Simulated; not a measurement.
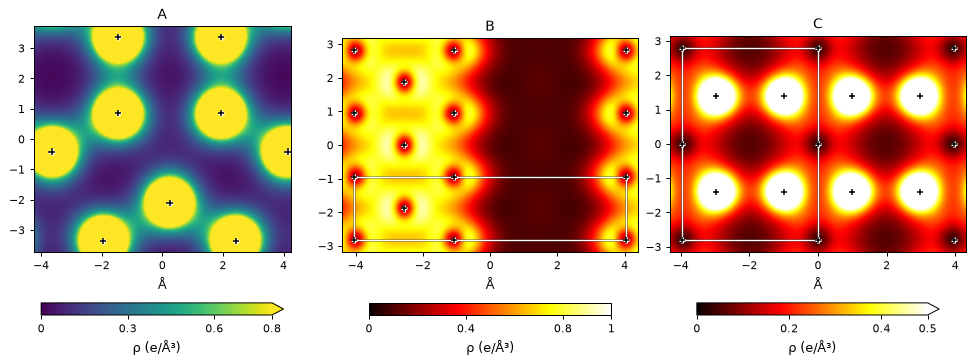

The valence charge density (pseudo) of 3 systems, each on a plane through atoms (crosses mark nuclei in the plane).

Level of theory: DFT PBE, scalar-relativistic, plane waves, PAW.

System 1: As, the (001) plane of the conventional cell. Space group P6/mmm; a structure generated by program, which may or may not match a known phase.

System 2: B, the (100) plane of the conventional cell. Space group Cmmm; a structure generated by program, which may or may not match a known phase; computed without spin polarisation.

```yaml
crystal:
  lattice:
    - [2.81237, 0.00000, 0.00000]
    - [0.00000, 8.08909, 0.00000]
    - [0.00000, 0.00000, 1.88435]
  atoms:
    - { symbol: B, position: [0.00000, 0.31666, 0.50000] }
    - { symbol: B, position: [0.50000, 0.81666, 0.50000] }
    - { symbol: B, position: [0.00000, 0.68334, 0.50000] }
    - { symbol: B, position: [0.50000, 0.18334, 0.50000] }
    - { symbol: B, position: [0.00000, 0.50000, 0.00000] }
    - { symbol: B, position: [0.50000, 0.00000, 0.00000] }
```

System 3: BeH$_{2}$, the (011) plane of the conventional cell. Space group Fm-3m; a structure generated by program, which may or may not match a known phase.

> Which map belongs to which system?

Panel A is system 1, As: the plane holds As. As–As (2.52 Å): ρ is about 0.47 e/Å³ halfway. Panel B is system 2, B: the plane holds B. B–B (1.76 Å): the density is about 0.79 e/Å³ at the midpoint. Panel C is system 3, BeH$_{2}$: the plane holds Be and H. Be–H (1.71 Å): ρ at the midpoint is about 0.28 e/Å³.

Time and hardware: 3 timed runs behind this (PBE cell relaxation; inputs of 3 to 8 atoms) needed 19 s to 4.2 min of wall time each, on one thread of Intel Xeon at 2.5 GHz (Skylake/Cascade Lake). Launch command: `dft run input.yaml --threads 1 --pin off --max-ram 2560MiB --backend cpu --events-out ev --progress --plain --runs-dir out`. The hosts were shared, and the program was a development build.
